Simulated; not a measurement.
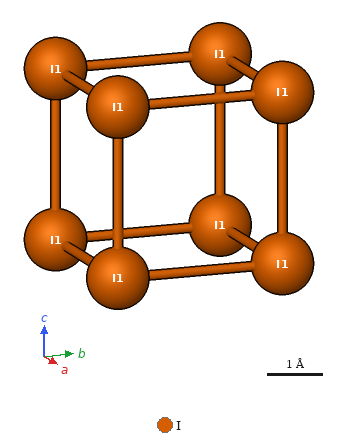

The input geometry (ball-and-stick view of the cell of the calculation, seen slightly off an axis; atoms are numbered from 1 in the order of the input). An atom can appear more than once, as a periodic image. Near neighbours in the periodic cell (some may lie outside the picture): I has 6 I at 3.20 Å.

**I: band-structure calculation**

I (1 atom in the cell), computed with DFT, PBEsol, PAW with the program's default frozen-core files, scalar-relativistic, no spin polarisation.

Its volume is 0.85 times that of the source entry. It belongs to a series of runs on one base structure; here: volume scaled by 0.85, PAW files. Figures and captions count atoms from 1; the log counts them from 0 in places.

### Output
```
Engine: dft, x86_64-unknown-linux-gnu
Pseudopotentials: kind: paw
Pseudopotential: I, paw, valence charge 17, recommended cutoff 420 eV (normal), I.paw
Functional definition: PBEsol
  exchange = pbesol_x
  correlation = pbesol_c
Crystal: 1 atoms, lattice volume = 32.862 Å³
Basis set: ecut = 420 eV, 619 PW (Γ), exchange–correlation on 48×48×48 points (8 copies of the dense FFT grid, shifted against one another)
Bands: 13, of which v1, the nominal top of the filled ones, is band 9 counted from 1 (8 counted from 0)
Symmetry: 48 space group operations
Space group: Pm-3m (ITA 221), of the structure as read, at distance tolerance 3.2e-5 Å
k-points: 56 of 1331
Non-local potential: I, projectors of the file, l = 0: 2, l = 1: 2, l = 2: 2, l = 3: 2
PAW form: soft (Blöchl's): semilocal exchange-correlation on the pseudo side does not see the compensation charge
PAW frozen core: I, regenerated for the run's functional, and the local potential with it (the file was generated under x = pbe(κ = 0.804, μ = 0.2195149727645171), c = pbe(β = 0.06672455060314922))
PAW one-centre angular grid: I, 590 points (default); XC on 64 Gauss nodes
Initial density: superposition of atomic densities (neutral atoms: chi_scale 0, normalization atom), corrected by the library's trained network
Initial wavefunctions: pseudopotential atomic-orbital guess
Functional: x = pbesol(κ = 0.804, μ = 0.12345679012345678), c = pbesol(β = 0.046)
SCF iter   1: F=—  HF=-7431.910584 eV  |F-HF|=—  |Δ(HF+E_count)|=         —  Δρ=1.93e-3  dr2=3.21e-4  ethr=1.77e-3  ⟨swp⟩=5.3  Hψ=4568  notcnv=0
preconditioner: auto → LDOS  [metal: Δε(μ)=0.044 eV  Ē_g=13.798 eV  σ=0.100 eV  W_gap=0.11  n_scr=6 (ndim 8)  ℏωp=17.1 eV  f_vac=0.044  D(μ)=0.99/eV (n_scr^D=6)  β→1.0]
SCF iter   2: F=—  HF=-7431.910203 eV  |F-HF|=—  |Δ(HF+E_count)|=   3.80e-4  Δρ=2.32e-4  dr2=2.42e-5  ethr=1.89e-6  ⟨swp⟩=2.1  Hψ=1406  notcnv=0
SCF iter   3: F=—  HF=-7431.910198 eV  |F-HF|=—  |Δ(HF+E_count)|=   5.01e-6  Δρ=6.91e-5  dr2=9.77e-7  ethr=1.42e-7  ⟨swp⟩=3.0  Hψ=1238  notcnv=0
SCF iter   4: F=—  HF=-7431.910199 eV  |F-HF|=—  |Δ(HF+E_count)|=   3.74e-7  Δρ=2.91e-5  dr2=3.27e-7  ethr=5.75e-9  ⟨swp⟩=2.0  Hψ=1207  notcnv=0
iter 5 did not close the SCF: its close was put off for the readings that it lacked (scf_convergence_deferred on its scf_iter line)
SCF iter   5: F=-7431.910198 eV  HF=-7431.910198 eV  |F-HF|=3.35e-9  |Δ(HF+E_count)|=   1.96e-7  Δρ=4.29e-6  dr2=4.11e-9  ethr=1.92e-9  ⟨swp⟩=2.0  Hψ=1209  notcnv=0
SCF iter   6: F=-7431.910198 eV  HF=-7431.910198 eV  |F-HF|=4.91e-11  |Δ(HF+E_count)|=  2.96e-10  Δρ=3.54e-7  dr2=2.90e-11  ethr=2.42e-11  ⟨swp⟩=6.2  Hψ=4735  notcnv=0
SCF 1 converged in 6 iterations: F = -7431.910198 eV  dr2 = 2.90e-11
  greatest PAW one-centre occupation: 0.999 electrons in one spin orbital (limit 2), on the I atom at site 0 (counted from 0), in its partial waves of l = 2
```

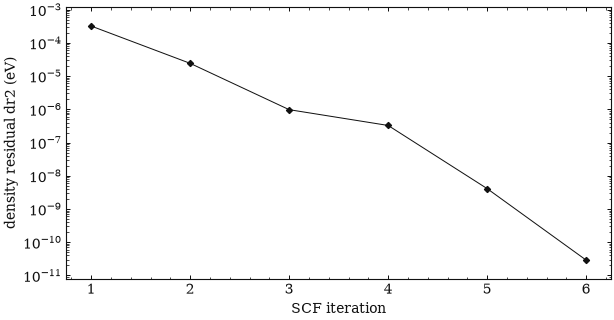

Convergence of the self-consistent field: density residual dr2 against the SCF iteration. The residual falls at every step.

```
NSCF: frozen V_eff on 57 k-points
SCF converged after 6 iterations
Free energy (F): -7431.910198 eV
Harris-Foulkes:  -7431.910198 eV  (|F-HF|=4.91e-11)
Internal energy: -7431.878839 eV  (E = F + TS)
E sigma→0 (E₀):  -7431.894518 eV
Entropy (-TS):   -0.031360 eV (-31.360 meV/atom)
Fermi energy:    9.193248 eV
--- Per-component energies (eV) ---
  E_band       = -343.025476
  E_kinetic    = 191.013574
  E_local      = -1753.571807  (includes V_loc(G=0)·N_el)
  E_nonlocal   = -90.553586
  E_hartree    = 926.101790
  E_xc         = -128.106431
  E_vxc        = -129.586682  (∫ρ·V_xc dr)
  E_paw        = -4734.022402  (= ΣΔE_a)
  E_vpaw       = -412.530801  (= ΣTr[D̂ρ^β])
  E_aug_tail   = 0.000012  (compensation charges beyond the density's cutoff)
  E_ewald      = -1843.152131
  E_core_change = 0.412142  (= ΣΔE_core)
  E_smearing   = -0.031360  (= −TS)
  E_closure    = 0.000000  (closes the sum)
  Σ components = -7431.910198   (vs F -7431.910198, Δ=0.00e0)
--- Forces (eV/Å), atoms counted from 1 ---
  atom   1  I     -0.00000000     0.00000000     0.00000000
  max |Σ_I F_I| component: 4.85e-31 eV/Å
--- Stress (GPa, compression-positive) ---
        7.289163       0.000000       0.000000
       -0.000000       7.289163       0.000000
        0.000000       0.000000       7.289163
  P = ⅓ Tr σ = 7.2892 GPa (72.892 kbar)
--- Band table (eV; the first three rows and the last of 56) ---
  k-point 0: bands = ["-36.4855", "-36.4855", "-36.4576", "-36.4576", "-36.4576", "-6.0017", "8.9221", "8.9221", "8.9221", "14.7255", "15.0569", "15.0569", "26.5713"]
  k-point 1: bands = ["-36.4855", "-36.4833", "-36.4582", "-36.4582", "-36.4576", "-5.9185", "8.0621", "8.9933", "8.9933", "14.9212", "15.1461", "16.0450", "24.9022"]
  k-point 2: bands = ["-36.4854", "-36.4771", "-36.4596", "-36.4596", "-36.4575", "-5.6801", "6.4091", "9.1929", "9.1929", "15.2516", "15.4074", "18.2886", "23.1131"]
  k-point 55: bands = ["-36.4709", "-36.4709", "-36.4709", "-36.4420", "-36.4420", "-2.0126", "5.2288", "5.2288", "5.2462", "13.5970", "13.7858", "13.7858", "17.1256"]
--- Löwdin populations: 1 site ---
  site symbol       q [e]
     0      I     16.9510
  spilling = 0.002880 (of n_electrons = 17.000000)
```

### File dos.tsv
```
# E-E_F[eV]	g_bin_mean(E)[states/eV]	N(E)
# format = dft-dos/2
# fermi_ev = 9.193248
# fermi_mp_grid = 11 11 11
# fermi_mp_shift = 0 0 0
# tetrahedron_fermi_ev = 9.121959
# g_bin_mean(E): the states in a bin one row spacing wide, centred on E, divided by that spacing. States that the method places at a single energy (under output.dos.method: tetrahedron, those of a tetrahedron whose four corners have one energy) are counted whole in the row whose bin holds that energy (on the edge of two bins, in the lower row). The sum of g_bin_mean over a run of rows, times the row spacing, is the number of states from half a spacing under the first of them to half a spacing over the last (a plain sum, not the trapezoid rule).
-14.000000	6.680436e-1	1.040251e1
-13.800000	9.243441e-1	1.056073e1
-13.600000	9.409328e-1	1.075330e1
-13.400000	8.926944e-1	1.093709e1
-13.200000	8.614855e-1	1.111286e1
-13.000000	8.210952e-1	1.128103e1
-12.800000	7.937860e-1	1.144158e1
-12.600000	7.517777e-1	1.159726e1
-12.400000	5.315195e-1	1.173017e1
-12.200000	3.697797e-1	1.181767e1
-12.000000	2.755764e-1	1.188117e1
-11.800000	2.015973e-1	1.192847e1
-11.600000	1.443918e-1	1.196281e1
-11.400000	9.152088e-2	1.198674e1
-11.200000	2.893871e-2	1.200000e1
-11.000000	0.000000e0	1.200000e1
-10.800000	0.000000e0	1.200000e1
-10.600000	0.000000e0	1.200000e1
-10.400000	0.000000e0	1.200000e1
-10.200000	0.000000e0	1.200000e1
-10.000000	0.000000e0	1.200000e1
-9.800000	0.000000e0	1.200000e1
-9.600000	0.000000e0	1.200000e1
-9.400000	0.000000e0	1.200000e1
-9.200000	0.000000e0	1.200000e1
-9.000000	0.000000e0	1.200000e1
-8.800000	0.000000e0	1.200000e1
-8.600000	0.000000e0	1.200000e1
-8.400000	0.000000e0	1.200000e1
-8.200000	0.000000e0	1.200000e1
-8.000000	0.000000e0	1.200000e1
-7.800000	0.000000e0	1.200000e1
-7.600000	0.000000e0	1.200000e1
-7.400000	0.000000e0	1.200000e1
-7.200000	0.000000e0	1.200000e1
-7.000000	0.000000e0	1.200000e1
-6.800000	0.000000e0	1.200000e1
-6.600000	0.000000e0	1.200000e1
-6.400000	1.003434e-1	1.200095e1
-6.200000	2.717609e-1	1.204367e1
-6.000000	3.864547e-1	1.211046e1
-5.800000	5.124243e-1	1.219951e1
-5.600000	6.391678e-1	1.231537e1
-5.400000	7.864480e-1	1.245460e1
-5.200000	1.057904e0	1.263816e1
-5.000000	1.181724e0	1.287075e1
-4.800000	1.153057e0	1.310356e1
-4.600000	1.125821e0	1.333007e1
-4.400000	1.158048e0	1.356002e1
-4.200000	1.092702e0	1.378388e1
-4.000000	1.040271e0	1.399858e1
-3.800000	9.292754e-1	1.419520e1
-3.600000	8.221581e-1	1.437191e1
-3.400000	8.257937e-1	1.453148e1
-3.200000	7.824729e-1	1.469793e1
-3.000000	7.288107e-1	1.484672e1
-2.800000	6.990767e-1	1.499021e1
-2.600000	7.129674e-1	1.512978e1
-2.400000	6.974509e-1	1.527037e1
-2.200000	7.357956e-1	1.541501e1
-2.000000	6.843848e-1	1.555754e1
-1.800000	6.591437e-1	1.569041e1
-1.600000	6.790554e-1	1.582428e1
-1.400000	6.777020e-1	1.596283e1
-1.200000	6.666969e-1	1.609284e1
-1.000000	7.375161e-1	1.623493e1
-0.800000	7.636023e-1	1.638705e1
-0.600000	7.851408e-1	1.653907e1
-0.400000	8.367249e-1	1.670079e1
-0.200000	9.333395e-1	1.687550e1
0.000000	9.664614e-1	1.706873e1
0.200000	9.345898e-1	1.725996e1
0.400000	8.537659e-1	1.743963e1
0.600000	7.847083e-1	1.760395e1
0.800000	6.393820e-1	1.775119e1
1.000000	4.240059e-1	1.785408e1
1.200000	2.913574e-1	1.792564e1
1.400000	1.714203e-1	1.797137e1
1.600000	6.829638e-2	1.799510e1
1.800000	2.778710e-3	1.800000e1
2.000000	0.000000e0	1.800000e1
2.200000	0.000000e0	1.800000e1
2.400000	3.341447e-2	1.800000e1
2.600000	1.102596e-1	1.801742e1
2.800000	1.531616e-1	1.804287e1
3.000000	2.016414e-1	1.807811e1
3.200000	2.468250e-1	1.812388e1
3.400000	2.741716e-1	1.817566e1
3.600000	3.102875e-1	1.823393e1
3.800000	3.511730e-1	1.830002e1
4.000000	4.733544e-1	1.837931e1
4.200000	5.192385e-1	1.848325e1
4.400000	4.576602e-1	1.858269e1
4.600000	4.279226e-1	1.866969e1
4.800000	4.499799e-1	1.875889e1
5.000000	4.594900e-1	1.884574e1
5.200000	4.929704e-1	1.894656e1
5.400000	4.611454e-1	1.903829e1
5.600000	4.843944e-1	1.913190e1
5.800000	5.418634e-1	1.923431e1
6.000000	6.473414e-1	1.935098e1
6.200000	6.761792e-1	1.948606e1
6.400000	7.506292e-1	1.962718e1
6.600000	8.631927e-1	1.978907e1
6.800000	9.713869e-1	1.997230e1
7.000000	1.051803e0	2.017613e1
7.200000	1.087115e0	2.039187e1
7.400000	1.072185e0	2.060660e1
7.600000	9.178387e-1	2.080535e1
7.800000	9.000135e-1	2.098612e1
8.000000	1.213798e0	2.119226e1
```

### File populations.tsv
```
# site	symbol	l	j	q
# orbitals = lowdin
# n_electrons = 17.000000
# spilling = 0.002880
0	I	0_5S	-	1.993141
0	I	1_5P	-	4.957969
0	I	2_4D	-	9.999924
```

### File rho_z.tsv
```
# z_ang	rho[e/angstrom^3]
# format = dft-planar-average/11
# lattice	3.203047186	0.000000000	0.000000000
# lattice	0.000000000	3.203047186	0.000000000
# lattice	0.000000000	0.000000000	3.203047186
# sites	1
# site	53	0.000000000	0.000000000	0.000000000
0.000000	1.589311e0
0.133460	1.488079e0
0.266921	1.216364e0
0.400381	8.651678e-1
0.533841	5.553733e-1
0.667301	3.640248e-1
0.800762	2.663348e-1
0.934222	2.007281e-1
1.067682	1.491559e-1
1.201143	1.121549e-1
1.334603	8.745844e-2
1.468063	7.376299e-2
1.601524	6.915166e-2
1.734984	7.376299e-2
1.868444	8.745844e-2
2.001904	1.121549e-1
2.135365	1.491559e-1
2.268825	2.007281e-1
2.402285	2.663348e-1
2.535746	3.640248e-1
2.669206	5.553733e-1
2.802666	8.651678e-1
2.936127	1.216364e0
3.069587	1.488079e0
```

### File v_z.tsv
```
# z_ang	v_es[eV]	v_tot[eV]
# format = dft-planar-average/11
# xc	pbesol
# density_cutoff_ev	1680
# datasets	I=:simpson_from_first_knot:soft:shift=-1262790
# lattice	3.203047186	0.000000000	0.000000000
# lattice	0.000000000	3.203047186	0.000000000
# lattice	0.000000000	0.000000000	3.203047186
# sites	1
# site	53	0.000000000	0.000000000	0.000000000
0.000000	4.991120e0	-7.489604e0
0.133460	4.839435e0	-7.555333e0
0.266921	4.512144e0	-7.623957e0
0.400381	4.311751e0	-7.375544e0
0.533841	4.550582e0	-6.523130e0
0.667301	5.415241e0	-4.929200e0
0.800762	6.880724e0	-2.689093e0
0.934222	8.650658e0	-1.460223e-1
1.067682	1.024473e1	2.207295e0
1.201143	1.133641e1	3.980696e0
1.334603	1.198225e1	5.151441e0
1.468063	1.233578e1	5.689973e0
1.601524	1.244781e1	5.774876e0
1.734984	1.233578e1	5.689973e0
1.868444	1.198225e1	5.151441e0
2.001904	1.133641e1	3.980696e0
2.135365	1.024473e1	2.207295e0
2.268825	8.650658e0	-1.460223e-1
2.402285	6.880724e0	-2.689093e0
2.535746	5.415241e0	-4.929200e0
2.669206	4.550582e0	-6.523130e0
2.802666	4.311751e0	-7.375544e0
2.936127	4.512144e0	-7.623957e0
3.069587	4.839435e0	-7.555333e0
```

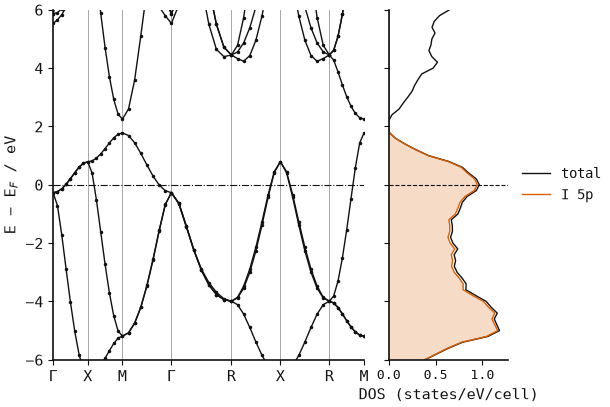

Band structure along Γ–X–M–Γ–R–X–R–M and density of states (projected on Löwdin-orthogonalised atomic shells), with energies from the Fermi level. Bands cross the Fermi level: a metal at this level of theory.

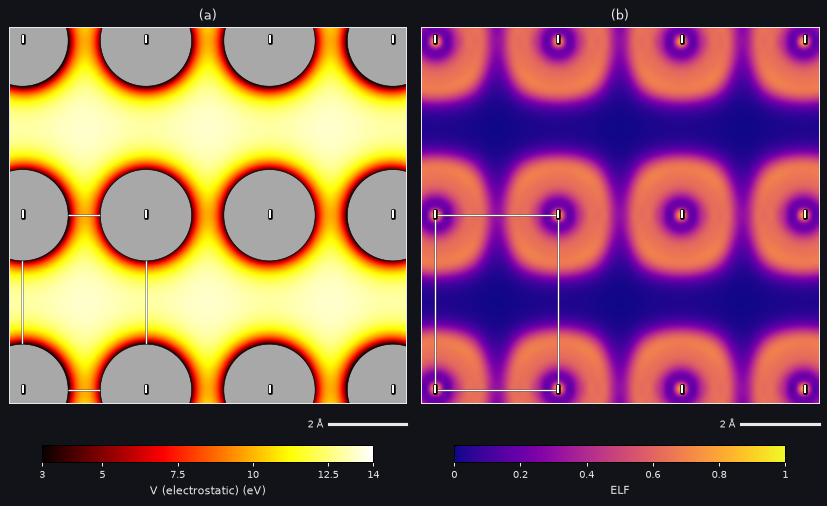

(a) electrostatic potential energy of an electron; (b) electron localisation function on the (110) plane of the conventional cell. Grey discs, where drawn, cover atomic cores. Atoms in the plane: I. I–I (3.20 Å): the ELF peaks at about 0.65 between the atoms. Outside the cores the potential energy rises away from the atoms and is highest about 2.8 Å from the nearest atoms; outside the discs it spans about 10 eV, and its zero is arbitrary. The fields are those of the smooth PAW valence density.

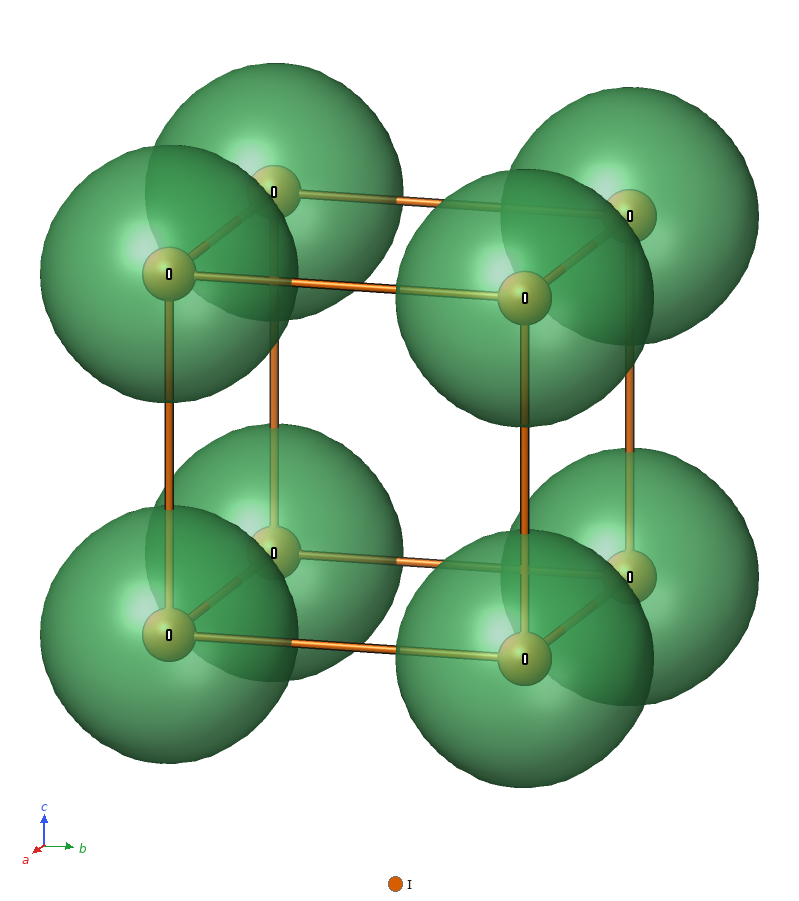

Isosurface of the valence charge density (pseudo) at 0.5 e/Å³ (green), seen slightly off an axis. Sticks mark near contacts. The outline is the cell set on symmetry axes. At this value the density breaks into separate islands; it holds about 75 % of the electrons treated as valence. It is pinched off along the I–I (3.20 Å) contacts. On the grid the lowest density along these lines, outside the cores, is 0.22 e/Å³ (I–I, 3.20 Å).

This output came from the following input.

### The input
```yaml
crystal:
  lattice:
    - [3.2030471858, 0.0, 0.0]
    - [0.0, 3.2030471858, 0.0]
    - [0.0, 0.0, 3.2030471858]
  atoms:
    - { symbol: I, position: [0.0, 0.0, 0.0] }
kpoints:
  mp_grid: { grid: [11, 11, 11] }
  band_path:
    path:
      - [0.0, 0.0, 0.0]
      - [0.0, 0.5, 0.0]
      - [0.5, 0.5, 0.0]
      - [0.0, 0.0, 0.0]
      - [0.5, 0.5, 0.5]
      - [0.0, 0.5, 0.0]
      - [0.5, 0.5, 0.5]
      - [0.5, 0.5, 0.0]
    npoints: 8
scf:
  occupations: { method: fermi_dirac, width: 0.1 }
hamiltonian:
  xc: pbesol
  pseudopotentials: { kind: paw }
output:
  forces: true
  stress: true
  eigenvalues: true
  populations: true
  dos: { projected: true, de: 0.2, e_range: [-14, 8] }
  write_density: true
  write_potential: true
  elf: true
  volumetric_format: npy
```

Launched with:
```bash
dft run input.yaml --threads 1 --pin off --max-ram 2048MiB --backend cpu --events-out ev --progress --plain --runs-dir out
```

### Key numbers

| quantity | value |
| --- | --- |
| outcome | converged |
| space group (tolerance 0.01 Å) | Pm-3m (221) |
| electrons treated | 17 |
| free energy | −7431.9102 eV |
| Fermi energy | 9.193 eV |
| pressure | 7.29 GPa |
| electronic character | metal |
| largest force (length of the vector) | under 0.001 eV/Å |
| hardware | 1 thread of Intel Xeon @ 2.90GHz (Ice Lake), 32 GiB of memory available, shared host |
| wall time | 2 s |
| peak memory | 0.35 GiB |

### Remarks

The cell holds an odd number of electrons but the run has no spin polarisation. The cell is under a pressure of 7.3 GPa at this level, so it is not at its volume of zero pressure.
